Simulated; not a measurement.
**Two runs on Ru**

System: Ru (1 atom in the cell).
Method of run A: DFT, PBE, PAW with the program's default frozen-core files, scalar-relativistic, no spin polarisation.

Its volume is 0.40 times that of the source entry. Text and figures count atoms from 1; the logs count them from 0 in places.

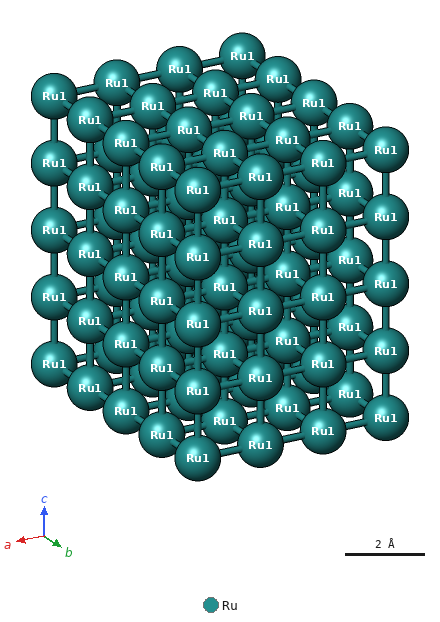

**Figure 1.** The input geometry (ball-and-stick view of the cell of the calculation, repeated 3 × 4 × 4, seen at an oblique angle; atoms are numbered from 1 in the order of the input). Near neighbours in the crystal (not all of them lie inside the picture): Ru has 6 Ru at 1.85 Å.

Input, run A:
```yaml
crystal:
  lattice:
    - [1.8509446025, 0.0, 0.0]
    - [0.0, 1.8509446025, 0.0]
    - [0.0, 0.0, 1.8509446025]
  atoms:
    - { symbol: Ru, position: [0.0, 0.0, 0.0] }
kpoints:
  mp_grid: { grid: [15, 15, 15] }
  band_path:
    path:
      - [0.0, 0.0, 0.0]
      - [0.0, 0.5, 0.0]
      - [0.5, 0.5, 0.0]
      - [0.0, 0.0, 0.0]
      - [0.5, 0.5, 0.5]
      - [0.0, 0.5, 0.0]
      - [0.5, 0.5, 0.5]
      - [0.5, 0.5, 0.0]
    npoints: 8
scf:
  occupations: { method: fermi_dirac, width: 0.1 }
hamiltonian:
  xc: pbe
  pseudopotentials: { kind: paw }
output:
  forces: true
  stress: true
  eigenvalues: true
  populations: true
  dos: { projected: true, de: 0.2, e_range: [-14, 8] }
```

Command:
```bash
dft run input.yaml --threads 1 --pin off --max-ram 2048MiB --backend cpu --events-out ev --progress --plain --runs-dir out
```

Hardware: 1 thread of Arm Neoverse V1, 24 GiB of memory available, shared host.

Output, shortened to warnings, some set-up lines, iterations and results (run A):
```
Basis set: ecut = 420 eV, 123 PW (Γ), exchange–correlation on 30×30×30 points (8 copies of the dense FFT grid, shifted against one another)
Symmetry: 48 space group operations
k-points: 120 of 3375
Initial density: superposition of atomic densities (neutral atoms: chi_scale 0, normalization atom), corrected by the library's trained network
[...]
SCF iter   1: F=—  HF=-5860.042625 eV  |F-HF|=—  |Δ(HF+E_count)|=         —  Δρ=4.13e-1  dr2=6.51e0  ethr=1.77e-3  ⟨swp⟩=6.0  Hψ=9699  notcnv=0
SCF iter   2: F=—  HF=-5857.198615 eV  |F-HF|=—  |Δ(HF+E_count)|=    2.84e0  Δρ=1.36e-1  dr2=3.76e-1  ethr=1.77e-3  ⟨swp⟩=3.2  Hψ=4307  notcnv=0  defer=12
SCF iter   3: F=—  HF=-5857.028198 eV  |F-HF|=—  |Δ(HF+E_count)|=   1.70e-1  Δρ=3.94e-2  dr2=2.41e-2  ethr=1.77e-3  ⟨swp⟩=2.5  Hψ=2716  notcnv=0  defer=12
SCF iter   4: F=—  HF=-5857.016045 eV  |F-HF|=—  |Δ(HF+E_count)|=   1.22e-2  Δρ=2.03e-3  dr2=5.87e-5  ethr=1.50e-4  ⟨swp⟩=2.2  Hψ=2555  notcnv=0  defer=12
SCF iter   5: F=—  HF=-5857.016133 eV  |F-HF|=—  |Δ(HF+E_count)|=   8.82e-5  Δρ=2.04e-4  dr2=1.32e-6  ethr=3.67e-7  ⟨swp⟩=2.1  Hψ=2429  notcnv=0  defer=12
SCF iter   6: F=-5857.016132 eV  HF=-5857.016132 eV  |F-HF|=9.09e-12  |Δ(HF+E_count)|=   4.37e-7  Δρ=1.29e-5  dr2=1.41e-9  ethr=6.25e-10  ⟨swp⟩=8.4  Hψ=8339  notcnv=0
SCF 1 converged in 6 iterations: F = -5857.016132 eV  dr2 = 1.41e-9
NSCF: frozen V_eff on 57 k-points
SCF converged after 6 iterations
Free energy (F): -5857.016132 eV
Harris-Foulkes:  -5857.016132 eV  (|F-HF|=9.09e-12)
Internal energy: -5857.004161 eV  (E = F + TS)
E sigma→0 (E₀):  -5857.010147 eV
Entropy (-TS):   -0.011972 eV (-11.972 meV/atom)
Fermi energy:    56.256345 eV
--- Per-component energies (eV) ---
  E_band       = 383.553276
  E_kinetic    = 590.406167
  E_local      = -555.223988  (includes V_loc(G=0)·N_el)
  E_nonlocal   = 380.511050
  E_hartree    = 236.416988
  E_xc         = -206.338070
  E_vxc        = -260.621154  (∫ρ·V_xc dr)
  E_paw        = -3477.419771  (= ΣΔE_a)
  E_vpaw       = -244.352153  (= ΣTr[D̂ρ^β])
  E_aug_tail   = -0.000255  (compensation charges beyond the density's cutoff)
  E_ewald      = -2825.356282
  E_smearing   = -0.011972  (= −TS)
  E_closure    = 0.000000  (closes the sum)
  Σ components = -5857.016132   (vs F -5857.016132, Δ=0.00e0)
--- Forces (eV/Å), atoms counted from 1 ---
  atom   1  Ru     0.00000000     0.00000000     0.00000000
  max |Σ_I F_I| component: 2.05e-31 eV/Å
--- Stress (GPa, compression-positive) ---
     1591.130484       0.000000       0.000000
       -0.000000    1591.130484       0.000000
       -0.000000       0.000000    1591.130484
  P = ⅓ Tr σ = 1591.1305 GPa (15911.305 kbar)
--- Löwdin populations: 1 site ---
  site symbol       q [e]
     0     Ru     15.8961
  spilling = 0.006496 (of n_electrons = 16.000000)
```

The input of run B differs as follows (lines with − go, lines with + come):
```diff
-  pseudopotentials: { kind: paw }
+  pseudopotentials: { kind: all_electron, lapw: { basis_error: 0.001 } }
```

How does run B compare with run A?

The total energies belong to different models, so their difference says nothing on which is more stable or more accurate. The pressure goes from 1591.13 to 1588.87 GPa. The SCF takes 5 iterations against 6. The plane waves at Γ go from 123 to 203. The two runs start from different initial densities, which also moves the count.

Output, shortened to warnings, some set-up lines, iterations and results (run B):
```
Basis set: ecut = 576.9999476223456 eV, 203 PW (Γ), exchange–correlation at level 2
Symmetry: 48 space group operations
k-points: 120 of 3375
Initial density: superposition of atomic densities (chi_scale 0.1, normalization cell)
[...]
SCF iter   1: F=—  HF=-123273.555408 eV  |F-HF|=—  |Δ(HF+E_count)|=         —  Δρ=3.42e-2  dr2=4.61e-2  ethr=1.36e-4  ⟨swp⟩=3.0  Hψ=17727  notcnv=0
SCF iter   2: F=—  HF=-123273.519974 eV  |F-HF|=—  |Δ(HF+E_count)|=   3.54e-2  Δρ=1.87e-2  dr2=1.34e-2  ethr=1.36e-4  ⟨swp⟩=2.0  Hψ=7631  notcnv=0  defer=1
SCF iter   3: F=—  HF=-123273.514463 eV  |F-HF|=—  |Δ(HF+E_count)|=   5.51e-3  Δρ=4.84e-3  dr2=7.28e-4  ethr=2.14e-6  ⟨swp⟩=2.0  Hψ=12553  notcnv=0
SCF iter   4: F=—  HF=-123273.514293 eV  |F-HF|=—  |Δ(HF+E_count)|=         —  Δρ=4.54e-4  dr2=2.87e-6  ethr=2.14e-6  ⟨swp⟩=2.0  Hψ=7348  notcnv=0
SCF iter   5: F=-123273.514295 eV  HF=-123273.514295 eV  |F-HF|=7.02e-8  |Δ(HF+E_count)|=   2.22e-6  Δρ=6.76e-5  dr2=8.08e-8  ethr=8.44e-9  ⟨swp⟩=2.2  Hψ=7375  notcnv=0
SCF 1 converged in 5 iterations: F = -123273.514295 eV  dr2 = 8.08e-8
NSCF: frozen V_eff on 57 k-points
SCF converged after 5 iterations
Free energy (F): -123273.514295 eV
Harris-Foulkes:  -123273.514295 eV  (|F-HF|=7.02e-8)
Internal energy: -123273.502319 eV  (E = F + TS)
E sigma→0 (E₀):  -123273.508307 eV
Entropy (-TS):   -0.011976 eV (-11.976 meV/atom)
Fermi energy:    61.077299 eV
--- Per-component energies (eV) ---
  E_band       = -4920.306788
  E_kinetic    = 128377.044239
  E_xc         = -3669.235465
  E_electrostatic = -247981.311093  (all electrons and nuclei)
  E_smearing   = -0.011976  (= −TS)
  E_closure    = 0.000000  (closes the sum)
  E_atoms      = -123285.943890  (free atoms, spherical and without spin; not in F)
  Σ components = -123273.514295   (vs F -123273.514295, Δ=0.00e0)
  Basis errors (estimates in eV, not in F): energy 3.8e-4 per atom: plane waves 3.6e-4 (2.0e-4 summed), levels above the bands 2.9e-100, relativity 7.8e-8, radial functions 1.6e-5, core shells 3.8e-13; eigenvalues (radial functions only) 3.4e-6; not estimated: angular momenta, meshes, grids; target …
--- Forces (eV/Å), atoms counted from 1 ---
  atom   1  Ru    -0.00000000    -0.00000000     0.00000000
  max |Σ_I F_I| component: 2.47e-32 eV/Å
--- Stress (GPa, compression-positive) ---
     1588.869387       0.000000      -0.000000
        0.000000    1588.869387       0.000000
       -0.000000       0.000000    1588.869387
  P = ⅓ Tr σ = 1588.8694 GPa (15888.694 kbar)
--- Löwdin populations: 1 site ---
  site symbol       q [e]
     0     Ru     43.8897
  spilling = 0.002508 (of n_electrons = 44.000000)
```

The two runs side by side:

```csv
quantity,run A,run B
outcome,converged,converged
free energy per atom (eV),−5857.0161,−123273.5143
"energy per atom, smearing taken to zero (eV)",−5857.0101,−123273.5083
pressure (GPa),1591.13,1588.87
largest force (eV/Å),0.000,0.000
SCF iterations,6,5
irreducible k-points,120,120
plane waves at Γ,123,203
wall time (shared host),1.8 s,15 s
```

For run A: The cell is under a pressure of 1591 GPa at this level, so it is not at its volume of zero pressure. For run B: The cell is under a pressure of 1589 GPa at this level, so it is not at its volume of zero pressure.
